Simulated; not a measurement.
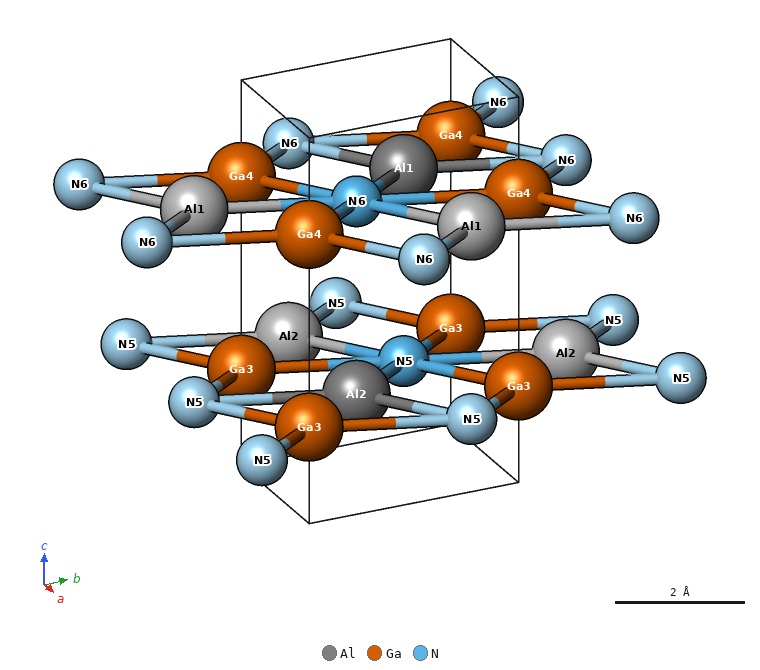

Figure 1. The structure (ball-and-stick view of the cell of the calculation, seen slightly off an axis; neighbours outside the cell are drawn fainter; atoms are numbered from 1 in the order of the input). An atom can appear more than once, as a periodic image.

## What a change does: single-point calculation on AlGaN

System: AlGaN (P6₃/mmc, 6 atoms in the cell).
Method of run 1: DFT PBE, scalar-relativistic, plane waves, PAW, no spin polarisation.

The structure was made by a generator, so it may or may not be a known phase. Text and figures count atoms from 1; the logs count them from 0 in places.

The input, run 1:
```yaml
crystal:
  lattice:
    - [4.4883204, 0.0, 0.0]
    - [-2.2441602, 3.88699949, 0.0]
    - [0.0, 0.0, 6.12212795]
  atoms:
    - { symbol: Al, position: [0.33333333, 0.66666667, 0.75] }
    - { symbol: Al, position: [0.66666667, 0.33333333, 0.25] }
    - { symbol: Ga, position: [0.0, 0.0, 0.25] }
    - { symbol: Ga, position: [0.0, 0.0, 0.75] }
    - { symbol: "N", position: [0.33333333, 0.66666667, 0.25] }
    - { symbol: "N", position: [0.66666667, 0.33333333, 0.75] }
basis:
  ecutwfc: 420
kpoints:
  mp_grid: { grid: [6, 6, 4] }
hamiltonian:
  xc: pbe
scf:
  occupations: { method: gaussian, width: 0.1 }
  lower_state_search: "off"
output:
  forces: true
  stress: true
  eigenvalues: true
```

Command:
```bash
dft run input.yaml --threads 1 --pin off --max-ram 2560MiB --backend cpu --events-out ev --progress --plain --runs-dir out
```

Hardware: 1 thread of Intel Xeon @ 2.50GHz (Skylake/Cascade Lake), 189 GiB of memory available, shared host.

Output, shortened to warnings, some set-up lines, iterations and results (run 1):
```
Basis set: ecut = 420 eV, 2091 PW (Γ), exchange–correlation on 64×64×90 points (8 copies of the dense FFT grid, shifted against one another)
Symmetry: 24 space group operations
k-points: 21 of 144
Initial density: superposition of atomic densities (neutral atoms: chi_scale 0, normalization atom), corrected by the library's trained network
[...]
SCF iter   1: F=—  HF=-9402.513932 eV  |F-HF|=—  |Δ(HF+E_count)|=         —  Δρ=6.40e-3  dr2=7.42e-2  ethr=1.77e-3  ⟨swp⟩=6.3  Hψ=2567  notcnv=0
SCF iter   2: F=—  HF=-9402.504984 eV  |F-HF|=—  |Δ(HF+E_count)|=   8.95e-3  Δρ=2.86e-3  dr2=1.75e-2  ethr=1.77e-4  ⟨swp⟩=1.0  Hψ=735  notcnv=0
SCF iter   3: F=—  HF=-9402.503000 eV  |F-HF|=—  |Δ(HF+E_count)|=   1.98e-3  Δρ=9.22e-4  dr2=1.09e-3  ethr=4.16e-5  ⟨swp⟩=2.9  Hψ=1006  notcnv=0
SCF iter   4: F=—  HF=-9402.502444 eV  |F-HF|=—  |Δ(HF+E_count)|=   5.55e-4  Δρ=3.51e-4  dr2=2.20e-4  ethr=2.60e-6  ⟨swp⟩=2.2  Hψ=858  notcnv=0
SCF iter   5: F=—  HF=-9402.502404 eV  |F-HF|=—  |Δ(HF+E_count)|=   4.08e-5  Δρ=1.04e-4  dr2=7.77e-6  ethr=5.23e-7  ⟨swp⟩=2.0  Hψ=741  notcnv=0
SCF iter   6: F=—  HF=-9402.502379 eV  |F-HF|=—  |Δ(HF+E_count)|=   2.50e-5  Δρ=2.40e-5  dr2=8.00e-7  ethr=1.85e-8  ⟨swp⟩=2.3  Hψ=871  notcnv=0
SCF iter   7: F=-9402.502379 eV  HF=-9402.502379 eV  |F-HF|=9.89e-9  |Δ(HF+E_count)|=   3.89e-8  Δρ=5.19e-6  dr2=2.24e-8  ethr=2.38e-10  ⟨swp⟩=7.2  Hψ=2437  notcnv=0
SCF 1 converged in 7 iterations: F = -9402.502379 eV  dr2 = 2.24e-8
SCF converged after 7 iterations
Free energy (F): -9402.502379 eV
Harris-Foulkes:  -9402.502379 eV  (|F-HF|=9.89e-9)
Internal energy: -9402.482468 eV  (E = F + TS)
E sigma→0 (E₀):  -9402.492423 eV
Entropy (-TS):   -0.019911 eV (-3.318 meV/atom)
Fermi energy:    6.131243 eV
--- Per-component energies (eV) ---
  E_band       = -157.430481
  E_kinetic    = 505.362682
  E_local      = -4845.081964  (includes V_loc(G=0)·N_el)
  E_nonlocal   = 958.294520
  E_hartree    = 2195.200940
  E_xc         = -328.497493
  E_vxc        = -313.650024  (∫ρ·V_xc dr)
  E_paw        = -5156.293307  (= ΣΔE_a)
  E_vpaw       = -852.753452  (= ΣTr[D̂ρ^β])
  E_aug_tail   = -0.000064  (compensation charges beyond the density's cutoff)
  E_ewald      = -2731.467782
  E_smearing   = -0.019911  (= −TS)
  E_closure    = 0.000000  (closes the sum)
  Σ components = -9402.502379   (vs F -9402.502379, Δ=0.00e0)
--- Forces (eV/Å), atoms counted from 1 ---
  atom   1  Al    -0.00000000     0.00000000     0.00000000
  atom   2  Al     0.00000000    -0.00000000     0.00000000
  atom   3  Ga    -0.00000000     0.00000000     0.00000000
  atom   4  Ga     0.00000000     0.00000000     0.00000000
  atom   5  N      0.00000000    -0.00000000     0.00000000
  atom   6  N      0.00000000     0.00000000     0.00000000
  max |Σ_I F_I| component: 3.70e-17 eV/Å
--- Stress (GPa, compression-positive) ---
      -10.085811       0.000000       0.000000
        0.000000     -10.085811       0.000000
        0.000000       0.000000     -13.716133
  P = ⅓ Tr σ = -11.2959 GPa (-112.959 kbar)
```

For run 2 the input was changed thus:
```diff
-    - { symbol: "N", position: [0.33333333, 0.66666667, 0.25] }
-    - { symbol: "N", position: [0.66666667, 0.33333333, 0.75] }
+    - { symbol: "N", position: [0.33333333, 0.66666667, 0.25], spin: 1.0 }
+    - { symbol: "N", position: [0.66666667, 0.33333333, 0.75], spin: 1.0 }
+  populations: true
+magnetization:
+  spin_polarized: true
```

Predict how the results change.

The energy is the same within 0.01 meV per atom. With spin allowed, the absolute moment of the cell comes to 0.00 μB. The SCF takes 18 iterations against 7. On the same kind of shared host run 2 took about 3.6 times as long. The two runs start from different initial densities, which also moves the count.

Output, shortened to warnings, some set-up lines, iterations and results (run 2):
```
WARN: the starting moments were not kept: the SCF closed with an absolute magnetisation of 8.3e-6 μB, where they sum to 2 μB in size (2 sites). That is at most 0.1 of that sum. Measured as dr2_m measures the in/out step, that magnetisation stands 1.1e-11 eV from none, at or under the dr2_threshold of 1.0e-7 eV: it is no larger than a step whose dr2_m would equal this threshold. The system may …
Basis set: ecut = 420 eV, 2091 PW (Γ), exchange–correlation on 64×64×90 points (8 copies of the dense FFT grid, shifted against one another)
Symmetry: 24 space group operations
k-points: 21 of 144
Initial density: superposition of atomic densities (chi_scale 0.1, normalization cell, long waves kept (reshape's long-wave potential 0.02 eV rms))
[...]
SCF iter   1: F=—  HF=-9402.444237 eV  |F-HF|=—  |Δ(HF+E_count)|=         —  Δρ=2.65e-2 (↑2.65e-2 ↓2.18e-2)  dr2=9.01e-1  dr2_m=2.57e-1  M=0.840 μB ∫|m|=1.059 μB  β_m=0.30  …
SCF iter   2: F=—  HF=-9402.425624 eV  |F-HF|=—  |Δ(HF+E_count)|=   1.86e-2  Δρ=1.98e-2 (↑1.98e-2 ↓1.83e-2)  dr2=5.16e-1  dr2_m=2.04e-1  M=0.649 μB ∫|m|=0.909 μB  β_m=0.30  …
SCF iter   3: F=—  HF=-9402.366917 eV  |F-HF|=—  |Δ(HF+E_count)|=   5.87e-2  Δρ=1.25e-2 (↑1.25e-2 ↓1.25e-2)  dr2=7.83e-2  dr2_m=1.41e-1  M=0.553 μB ∫|m|=0.793 μB  β_m=0.30  …
SCF iter   4: F=—  HF=-9402.395481 eV  |F-HF|=—  |Δ(HF+E_count)|=   2.86e-2  Δρ=1.04e-2 (↑1.04e-2 ↓1.00e-2)  dr2=1.40e-2  dr2_m=9.68e-2  M=0.496 μB ∫|m|=0.700 μB  β_m=0.30  …
SCF iter   5: F=—  HF=-9402.425944 eV  |F-HF|=—  |Δ(HF+E_count)|=   3.05e-2  Δρ=8.46e-3 (↑8.08e-3 ↓8.46e-3)  dr2=1.11e-3  dr2_m=6.62e-2  M=0.457 μB ∫|m|=0.625 μB  β_m=0.30  …
[... 9 lines ...]
SCF iter  15: F=—  HF=-9402.502378 eV  |F-HF|=—  |Δ(HF+E_count)|=   1.12e-5  Δρ=1.47e-5 (↑1.42e-5 ↓1.47e-5)  dr2=4.95e-8  dr2_m=1.96e-7  M=0.003 μB ∫|m|=0.003 μB  β_m=0.94  …
SCF iter  16: F=-9402.502379 eV  HF=-9402.502379 eV  |F-HF|=1.52e-8  |Δ(HF+E_count)|=   1.07e-6  Δρ=3.75e-6 (↑3.75e-6 ↓2.90e-6)  dr2=4.52e-9  dr2_m=1.03e-8  M=0.000 μB …
SCF iter  17: F=-9402.502379 eV  HF=-9402.502379 eV  |F-HF|=3.60e-10  |Δ(HF+E_count)|=   3.23e-8  Δρ=5.96e-7 (↑5.96e-7 ↓4.67e-7)  dr2=1.38e-10  dr2_m=2.55e-10  M=0.000 μB …
SCF iter  18: F=-9402.502379 eV  HF=-9402.502379 eV  |F-HF|=3.64e-12  |Δ(HF+E_count)|=  7.20e-10  Δρ=1.20e-7 (↑1.20e-7 ↓9.88e-8)  dr2=1.72e-11  dr2_m=8.66e-12  M=0.000 μB …
SCF 1 converged in 18 iterations: F = -9402.502379 eV  dr2 = 1.72e-11
SCF converged after 18 iterations
Magnetization: 0.0000 μB (21.0000 up, 21.0000 down)
Absolute magnetization: 0.0000 μB (∫|ρ↑−ρ↓|, with the PAW one-centre terms)
Spin contamination: 0.0000 ħ² per cell (⟨S²⟩ above its minimum at these occupations)
Per-site moments (μB) at R_I (Å): [(-4.5787900676638717e-7, 1.0689248592995408), (-4.5787900680362316e-7, 1.068924859299541), (3.1792502491793865e-7, 1.0689248592995408), (3.179250248433913e-7, 1.0689248592995408), (1.676656870582743e-6, 1.0689248592995408), (1.6766568705538808e-6, …
Free energy (F): -9402.502379 eV
Harris-Foulkes:  -9402.502379 eV  (|F-HF|=3.64e-12)
Internal energy: -9402.482468 eV  (E = F + TS)
E sigma→0 (E₀):  -9402.492423 eV
Entropy (-TS):   -0.019911 eV (-3.318 meV/atom)
Fermi energy:    6.131252 eV
--- Per-component energies (eV) ---
  E_band       = -157.431061
  E_kinetic    = 505.362235
  E_local      = -4845.081566  (includes V_loc(G=0)·N_el)
  E_nonlocal   = 958.295353
  E_hartree    = 2195.200717
  E_xc         = -328.497251
  E_vxc        = -313.649720  (∫ρ·V_xc dr)
  E_paw        = -5156.294110  (= ΣΔE_a)
  E_vpaw       = -852.758674  (= ΣTr[D̂ρ^β])
  E_aug_tail   = -0.000064  (compensation charges beyond the density's cutoff)
  E_ewald      = -2731.467782
  E_smearing   = -0.019911  (= −TS)
  E_closure    = 0.000000  (closes the sum)
  Σ components = -9402.502379   (vs F -9402.502379, Δ=0.00e0)
--- Forces (eV/Å), atoms counted from 1 ---
  atom   1  Al     0.00000000     0.00000000     0.00000000
  atom   2  Al     0.00000000    -0.00000000     0.00000000
  atom   3  Ga    -0.00000000     0.00000000     0.00000000
  atom   4  Ga    -0.00000000    -0.00000000     0.00000000
  atom   5  N      0.00000000    -0.00000000     0.00000000
  atom   6  N     -0.00000000     0.00000000     0.00000000
  max |Σ_I F_I| component: 1.85e-17 eV/Å
--- Stress (GPa, compression-positive) ---
      -10.085801      -0.000000       0.000000
       -0.000000     -10.085801       0.000000
        0.000000       0.000000     -13.716273
  P = ⅓ Tr σ = -11.2960 GPa (-112.960 kbar)
--- Löwdin populations: 6 sites ---
  site symbol       q [e]    m [muB]
     0     Al      2.3545    -0.0000
     1     Al      2.3545    -0.0000
     2     Ga     12.9947     0.0000
     3     Ga     12.9947     0.0000
     4      N      5.5616     0.0000
     5      N      5.5616     0.0000
  spilling = 0.004247 (of n_electrons = 42.000000)
```

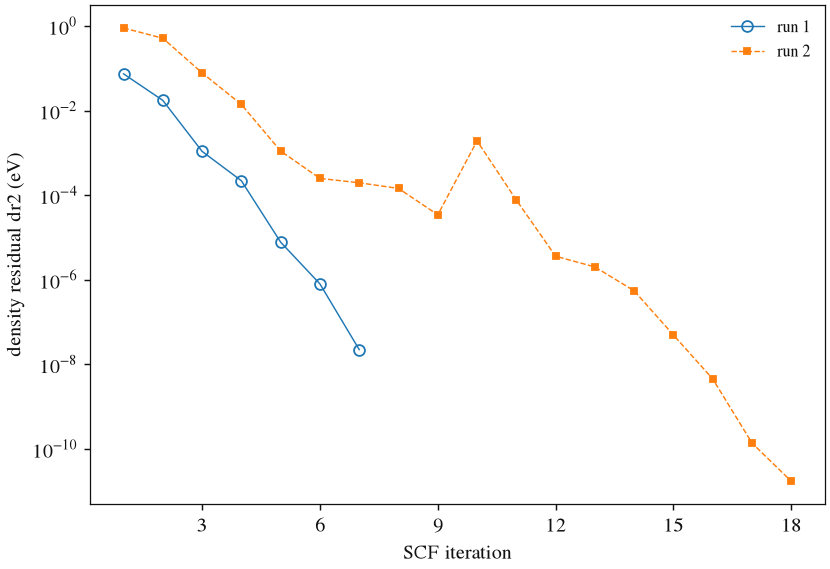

Figure 2. Convergence of the two runs: density residual dr2 against the SCF iteration. Run 1 takes 7 iterations in all, and run 2 takes 18.

The two runs side by side:

| quantity | run 1 | run 2 |
| --- | --- | --- |
| outcome | converged | converged |
| free energy per atom (eV) | −1567.0837 | −1567.0837 |
| energy per atom, smearing taken to zero (eV) | −1567.0821 | −1567.0821 |
| gap on the mesh (eV) | 0.00 | 0.00 |
| pressure (GPa) | −11.30 | −11.30 |
| largest force (eV/Å) | 0.000 | 0.000 |
| SCF iterations | 7 | 18 |
| irreducible k-points | 21 | 21 |
| plane waves at Γ | 2091 | 2091 |
| net moment of the cell (μB) | – | 0.00 |
| absolute moment of the cell (μB) | – | 0.00 |
| wall time (shared host) | 8.6 s | 31 s |

For both runs: The cell is under a tension of 11.3 GPa at this level, so it is not at its volume of zero pressure. For run 2: Warnings: starting moments were lost or changed.
